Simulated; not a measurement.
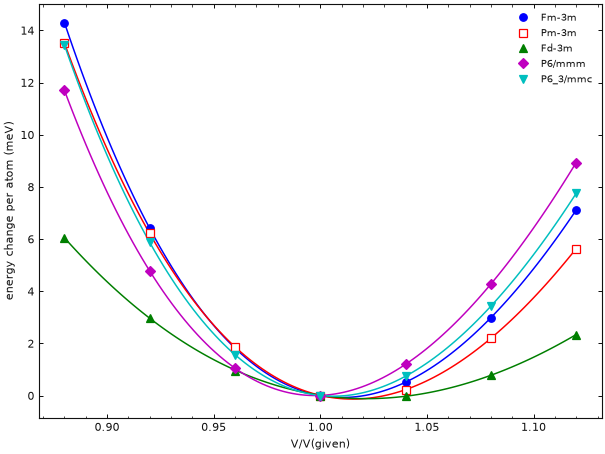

The plot gives the computed energy change per atom against V/V(given), with one curve for each structure, for Cs. Each energy curve has its own zero, so the curves don't rank the structures.

Computed with an electronic-structure code: plane-wave DFT, scalar-relativistic PAW made under PBE with cores redone for the functional, no dispersion; the given relaxed cell is scaled uniformly, energy at zero smearing counts from the unscaled cell, pressure at the given Fermi-Dirac smearing is positive in compression. Level: r2SCAN, no spin polarisation.

| setting | value |
| --- | --- |
| wave cutoff | 500 eV |
| smearing width | 0.1 eV |

Settings that differ: Fm-3m: k mesh 8×8×8; Pm-3m: k mesh 7×7×7; Fd-3m: k mesh 6×6×6; P6/mmm: k mesh 5×5×7; P6_3/mmc: k mesh 8×8×2; V(given) differs: Fm-3m 123.60 Å³/atom, Pm-3m 126.93 Å³/atom, Fd-3m 182.61 Å³/atom, P6/mmm 124.11 Å³/atom, P6_3/mmc 124.03 Å³/atom.

The numbers behind the figure:

Fm-3m:
```json
{"V/V(given)": "0.88", "energy change per atom (meV)": "14.30"}
{"V/V(given)": "0.92", "energy change per atom (meV)": "6.41"}
{"V/V(given)": "0.96", "energy change per atom (meV)": "1.82"}
{"V/V(given)": "1.00", "energy change per atom (meV)": "0.00"}
{"V/V(given)": "1.04", "energy change per atom (meV)": "0.51"}
{"V/V(given)": "1.08", "energy change per atom (meV)": "2.99"}
{"V/V(given)": "1.12", "energy change per atom (meV)": "7.11"}
```

Pm-3m:
```json
{"V/V(given)": "0.88", "energy change per atom (meV)": "13.51"}
{"V/V(given)": "0.92", "energy change per atom (meV)": "6.22"}
{"V/V(given)": "0.96", "energy change per atom (meV)": "1.86"}
{"V/V(given)": "1.00", "energy change per atom (meV)": "0.00"}
{"V/V(given)": "1.04", "energy change per atom (meV)": "0.23"}
{"V/V(given)": "1.08", "energy change per atom (meV)": "2.20"}
{"V/V(given)": "1.12", "energy change per atom (meV)": "5.63"}
```

Fd-3m:
```json
{"V/V(given)": "0.88", "energy change per atom (meV)": "6.04"}
{"V/V(given)": "0.92", "energy change per atom (meV)": "2.99"}
{"V/V(given)": "0.96", "energy change per atom (meV)": "0.96"}
{"V/V(given)": "1.00", "energy change per atom (meV)": "0.00"}
{"V/V(given)": "1.04", "energy change per atom (meV)": "-0.02"}
{"V/V(given)": "1.08", "energy change per atom (meV)": "0.79"}
{"V/V(given)": "1.12", "energy change per atom (meV)": "2.33"}
```

P6/mmm:
```json
{"V/V(given)": "0.88", "energy change per atom (meV)": "11.70"}
{"V/V(given)": "0.92", "energy change per atom (meV)": "4.78"}
{"V/V(given)": "0.96", "energy change per atom (meV)": "1.05"}
{"V/V(given)": "1.00", "energy change per atom (meV)": "0.00"}
{"V/V(given)": "1.04", "energy change per atom (meV)": "1.20"}
{"V/V(given)": "1.08", "energy change per atom (meV)": "4.28"}
{"V/V(given)": "1.12", "energy change per atom (meV)": "8.93"}
```

P6_3/mmc:
```json
{"V/V(given)": "0.88", "energy change per atom (meV)": "13.44"}
{"V/V(given)": "0.92", "energy change per atom (meV)": "5.87"}
{"V/V(given)": "0.96", "energy change per atom (meV)": "1.57"}
{"V/V(given)": "1.00", "energy change per atom (meV)": "0.00"}
{"V/V(given)": "1.04", "energy change per atom (meV)": "0.74"}
{"V/V(given)": "1.08", "energy change per atom (meV)": "3.43"}
{"V/V(given)": "1.12", "energy change per atom (meV)": "7.75"}
```

Cost: 35 timed runs behind this (r2SCAN equation of state) took 6.8 to 75 s of wall time each (median 27 s), on one thread of Intel Xeon Platinum 8259CL (Skylake/Cascade Lake). Launch command: `dft run input.yaml --threads 1 --pin off --max-ram 3584MiB --backend cpu --events-out ev --progress --plain --runs-dir out`. The hosts were shared, so the times are rough. The program was a development build.
